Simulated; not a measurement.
# Single-point calculation of TiO (part 2 of 2)

The same run, continued: TiO (4 atoms in the cell); DFT r2SCAN+U, scalar-relativistic, plane waves, PAW, Ueff = 4 eV on Ti d, spin-polarised; cutoff 500 eV, 16×16×8 k-mesh, Gaussian smearing of 0.1 eV, collinear spins. The structure was built on a prototype by a generator; it need not be a known phase. It belongs to a series of runs on one base structure; here: antiferromagnetic, doubled cell, propagation vector (0, 0, 1/2).

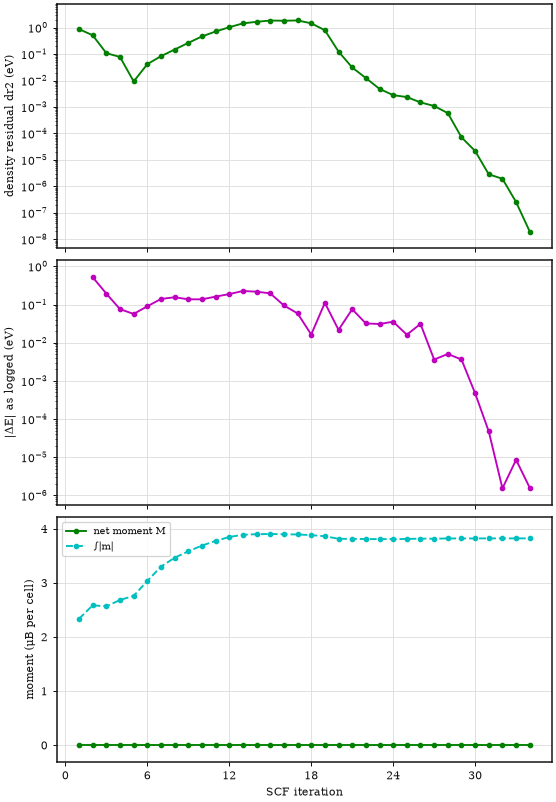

Figure 1. Convergence of the self-consistent field: density residual dr2, size of the energy change and magnetic moment against the SCF iteration. The residual falls unevenly and jumps up by a factor of two or more 2 times on the way down. The net moment stays at 0.0 μB per cell.

```
WARN: an SCF from ferromagnetic starting moments (-1.73, 0.00, -1.73, 0.00 Bohr magnetons, atom by atom) was not made, by what the run has read of turns of its moments that order reads lower: the deck asks for what bars it, or types moments that do (magnetization.spin_polarized, in the input reference, names some of the keys), or the run goes by scf.lower_state_search: light, the default, which as a rule tries one only behind a close that has lost an order of both signs, or on which an open d or half-filled 4f shell of a PAW file has lost a moment that was set nearer to Hund's than to what is left; or, under a Hubbard U, one that names an f shell that the input leaves bare beside given moments, or a larger moment for a shell of low spin that is given one. standard, with a start from the atoms, tries one behind each close (in a relaxation, ahead of its steps or at their end). To set out from that order, type those moments (crystal.atoms[].spin; where shells were raised to Hund's moment, beside crystal.symmetry.detect: false) under scf.lower_state_search: light. The bands of the close that named these starting moments, or of the one ahead of a search that led to it (under cold or Methfessel-Paxton smearing those of the Gaussian ahead of it) read a cost of -28.18 meV for the turn to them, carried on from a small turn (-28.18 by the pairs of d shells alone)
this state was not tested for a lower state beside it, because the mixer in use, unlike msr1, does not test its closes by its own steps (another_mixer; see scf.mixing.algorithm and scf.lower_state_search)
SCF converged after 34 iterations
Magnetization: 0.0000 μB (18.0000 up, 18.0000 down)
Absolute magnetization: 3.8187 μB (∫|ρ↑−ρ↓|, with the PAW one-centre terms)
Spin contamination: 1.9900 ħ² per cell (⟨S²⟩ above its minimum at these occupations)
Per-site moments (μB) at R_I (Å): [(1.2909746613784352, 0.8338702156179764), (0.00904057924093305, 0.8338702156179764), (-1.2909746613784352, 0.8338702156179764), (-0.009040579240933015, 0.8338702156179764)]
Free energy (F): -6144.593634 eV
Harris-Foulkes:  -6144.593634 eV  (|F-HF|=2.22e-8)
Internal energy: -6144.593508 eV  (E = F + TS)
E sigma→0 (E₀):  -6144.593571 eV
Entropy (-TS):   -0.000127 eV (-0.032 meV/atom)
Fermi energy:    11.869387 eV
--- Per-component energies (eV) ---
  E_band       = -347.753306
  E_kinetic    = 914.689475
  E_local      = -2524.913569  (includes V_loc(G=0)·N_el)
  E_nonlocal   = 124.408751
  E_hartree    = 1019.629135
  E_xc         = -335.776166
  E_vxc        = -480.911804  (∫ρ·V_xc dr)
  E_hubbard    = 2.839614  (on-site DFT+U / exact-exchange correction)
  E_vhub       = -5.067820  (the Hubbard potential's part of the band-sum identity)
  E_paw        = -2443.192620  (= ΣΔE_a)
  E_vpaw       = -447.223554  (= ΣTr[D̂ρ^β])
  E_aug_tail   = 0.002483  (compensation charges beyond the density's cutoff)
  E_vtau       = 32.004829  (kinetic-family band-sum trace: ∫τ·v_τ [+ j·A + Jᵃ·Aᵃ] dr)
  E_ewald      = -2901.709815
  E_core_change = -0.570796  (= ΣΔE_core)
  E_smearing   = -0.000127  (= −TS)
  E_closure    = 0.000000  (closes the sum)
  Σ components = -6144.593634   (vs F -6144.593634, Δ=0.00e0)
--- Forces (eV/Å), atoms counted from 1 ---
  atom   1  Ti     0.06277432     0.06277432    -0.06277432
  atom   2  O     -0.06275803    -0.06275803     0.06275803
  atom   3  Ti     0.06277432     0.06277432    -0.06277432
  atom   4  O     -0.06275803    -0.06275803     0.06275803
  max |Σ_I F_I| component: 3.26e-5 eV/Å
--- Stress (GPa, compression-positive) ---
       27.096311      -0.178284       0.178284
       -0.178284      27.096311       0.178284
        0.178284       0.178284      27.096311
  P = ⅓ Tr σ = 27.0963 GPa (270.963 kbar)
--- Band table (eV; the first three rows and the last of 426) ---
  k-point 0 ↑: bands = ["-46.5507", "-44.7465", "-22.0856", "-21.9097", "-21.9097", "-20.2207", "-19.9937", "-19.9937", "-8.9950", "-8.2787", "5.5272", "6.5177", "6.5177", "6.5310", "6.6372", "6.6372", "11.1601", "11.1601", "11.8862", "15.0495", "17.7568", "17.7568", "17.9138"]
  k-point 1 ↑: bands = ["-46.5511", "-44.7470", "-22.0832", "-21.9097", "-21.9097", "-20.2243", "-19.9937", "-19.9937", "-8.9669", "-8.3042", "5.5362", "6.4488", "6.5144", "6.5144", "6.6501", "6.6501", "11.1373", "11.1373", "12.0729", "15.0057", "17.5768", "17.5768", "17.9308"]
  k-point 2 ↑: bands = ["-46.5520", "-44.7482", "-22.0773", "-21.9096", "-21.9096", "-20.2332", "-19.9938", "-19.9938", "-8.8873", "-8.3783", "5.5696", "6.2470", "6.5088", "6.5088", "6.6788", "6.6788", "11.0824", "11.0824", "12.5723", "14.8684", "17.3517", "17.3517", "17.8800"]
  k-point 212 ↓: bands = ["-46.5269", "-44.7214", "-22.1526", "-22.0424", "-22.0190", "-20.2791", "-20.1771", "-20.1368", "-8.1497", "-8.0723", "5.4721", "5.5743", "6.2756", "6.3758", "6.9062", "7.0221", "11.6041", "11.6760", "13.5751", "14.0497", "16.5614", "17.3485", "17.5753"]
Occupation matrices written to [file]
--- Löwdin populations: 4 sites ---
  site symbol       q [e]    m [muB]
     0     Ti     11.0490     1.9157
     1      O      6.8816    -0.0069
     2     Ti     11.0490    -1.9157
     3      O      6.8816     0.0069
  spilling = 0.003858 (of n_electrons = 36.000000)
```

### File populations.tsv
```
# site	symbol	l	j	q_up	q_dn
# orbitals = lowdin
# n_electrons = 36.000000
# spilling = 0.003858
# projection_atom_Ti: [Ne] 3s2 3p6 3d2 4s2
# projection_atom_O: [He] 2s2 2p4
0	Ti	0_3S	-	0.972209	0.972667
0	Ti	0_4S	-	0.218638	0.200604
0	Ti	1_3P	-	2.992782	2.992719
0	Ti	2_3D	-	2.298711	0.400656
1	O	0_2S	-	0.867790	0.869305
1	O	1_2P	-	2.569525	2.574948
2	Ti	0_3S	-	0.972667	0.972209
2	Ti	0_4S	-	0.200604	0.218638
2	Ti	1_3P	-	2.992719	2.992782
2	Ti	2_3D	-	0.400656	2.298711
3	O	0_2S	-	0.869305	0.867790
3	O	1_2P	-	2.574948	2.569525
```

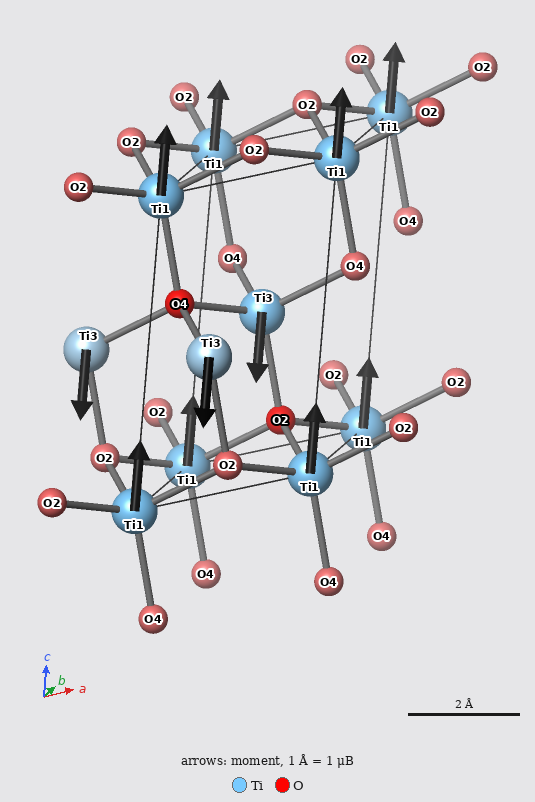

Figure 2. Magnetic moments of the sites as black arrows (ball-and-stick view of the reduced cell, seen slightly off an axis; neighbours outside the cell are drawn fainter; atoms are numbered from 1 in the order of the input); small moments hardly show. The run is collinear, so the axis drawn is arbitrary. Site moments: Ti1 (1.29 μB); Ti3 (−1.29 μB). They are counted near the atoms and needn't add up to the moment of the cell.

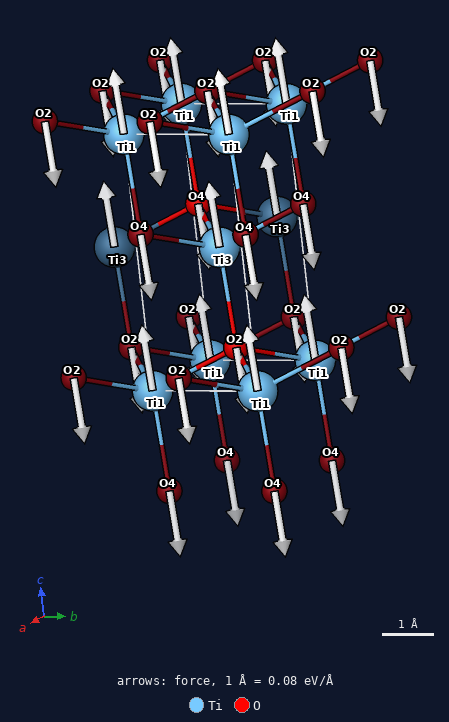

Figure 3. Forces on the atoms as white arrows (ball-and-stick view of the reduced cell, seen slightly off an axis; neighbours outside the cell are drawn fainter; atoms are numbered from 1 in the order of the input). The largest act on Ti1, Ti3 (0.11 eV/Å); O2, O4 (0.11 eV/Å). The geometry is not a stationary point of this energy.

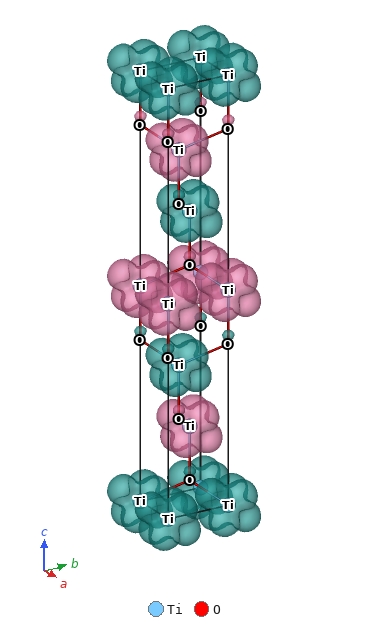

Figure 4. Isosurfaces of the spin density at +0.06 (teal) and −0.06 e/Å³ (pink), seen slightly off an axis. Sticks mark near contacts. The outline is the cell set on symmetry axes of the magnetic structure. The cell of the calculation (4 atoms) carries 0.0 μB net. The plotted fields are those of the smooth pseudo-waves, so they aren't physical inside the PAW spheres.

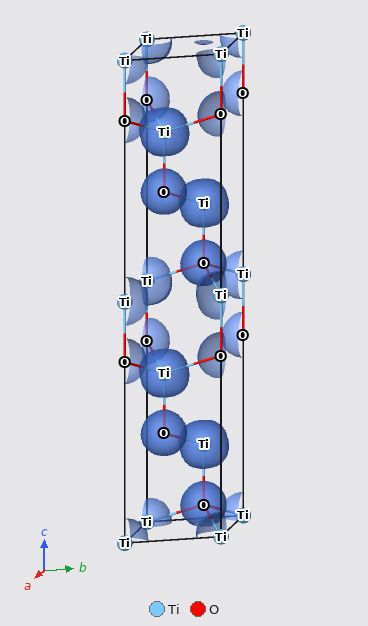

Figure 5. Isosurface of the valence pseudo-density at 1 e/Å³ (blue), seen slightly off an axis. Sticks mark near contacts. The outline is the cell set on symmetry axes of the magnetic structure. At this value the density breaks into separate islands; it holds about 70 % of the electrons treated as valence (semicore included). It is pinched off along the Ti–O (2.02 Å) contacts. On the grid the lowest density along these lines, outside the cores, is 0.52 e/Å³ (Ti–O, 2.02 Å).

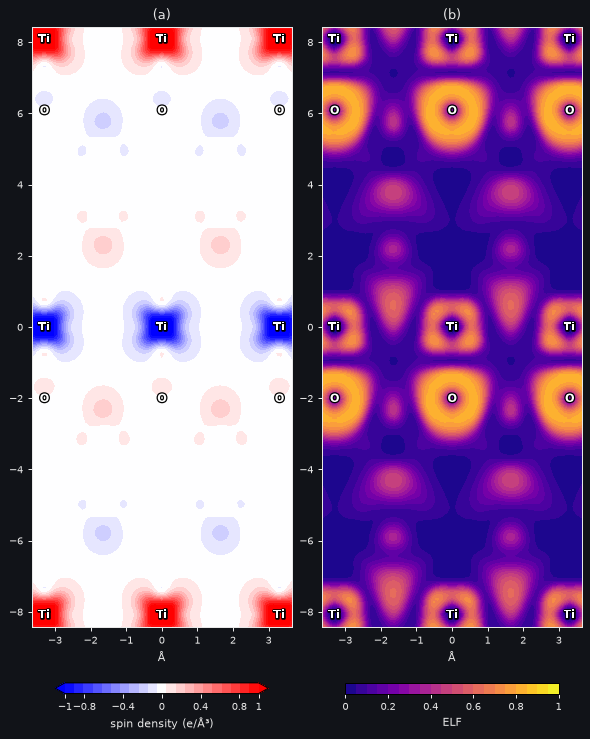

Figure 6. (a) spin density; (b) ELF on the (100) plane of the conventional cell of the magnetic structure. Atoms in the plane: Ti and O. Ti–O (2.02 Å): the ELF is about 0.10 at the midpoint. The strong features right at Ti lie inside the PAW spheres (semicore, d or f shells) and say nothing about bonding. The cell of the calculation (4 atoms) carries 0.0 μB net.

The run was set up as follows.

### Input
```yaml
crystal:
  lattice:
    - [0.0, 2.334231241, 2.334231241]
    - [2.334231241, 0.0, 2.334231241]
    - [4.668462482, 4.668462482, 0.0]
  atoms:
    - { symbol: Ti, position: [0.0, 0.0, 0.0], spin: 1.0 }
    - { symbol: O, position: [0.25, 0.25, 0.125] }
    - { symbol: Ti, position: [0.0, 0.0, 0.5], spin: -1.0 }
    - { symbol: O, position: [0.25, 0.25, 0.625] }
basis:
  ecutwfc: 500
kpoints:
  mp_grid: { grid: [16, 16, 8] }
hamiltonian:
  xc: r2scan
  hubbard: { sites: [{ species: Ti, l: d, u_eff: 4.0 }] }
scf:
  occupations: { method: gaussian, width: 0.1 }
output:
  forces: true
  stress: true
  eigenvalues: true
  populations: true
  write_density: true
  write_potential: true
  elf: true
  volumetric_format: npy
magnetization:
  spin_polarized: true
```

Launch command:
```bash
dft run input.yaml --threads 1 --pin off --max-ram 2560MiB --backend cpu --events-out ev --progress --plain --runs-dir out
```

### Key numbers

| quantity | value |
| --- | --- |
| outcome | converged |
| space group (tolerance 0.01 Å) | F-43m (216) |
| electrons treated | 36 |
| free energy | −6144.5936 eV |
| Fermi energy | 11.869 eV |
| gap on the k-point mesh | 0.21 eV |
| net moment of the cell | 0.00 μB |
| integrated absolute moment | 3.82 μB |
| pressure | 27.10 GPa |
| largest force (length of the vector) | 0.109 eV/Å |
| hardware | 1 thread of AMD EPYC (Zen 5), 32 GiB of memory available, shared host |
| wall time | 69 s |
| peak memory | 1.1 GiB |

### Notes

The electronic state found may not be the lowest one. The program warns: another magnetic order may lie lower; no lower state was ruled out. The cell is under a pressure of 27 GPa at this level, so it is not at its volume of zero pressure.
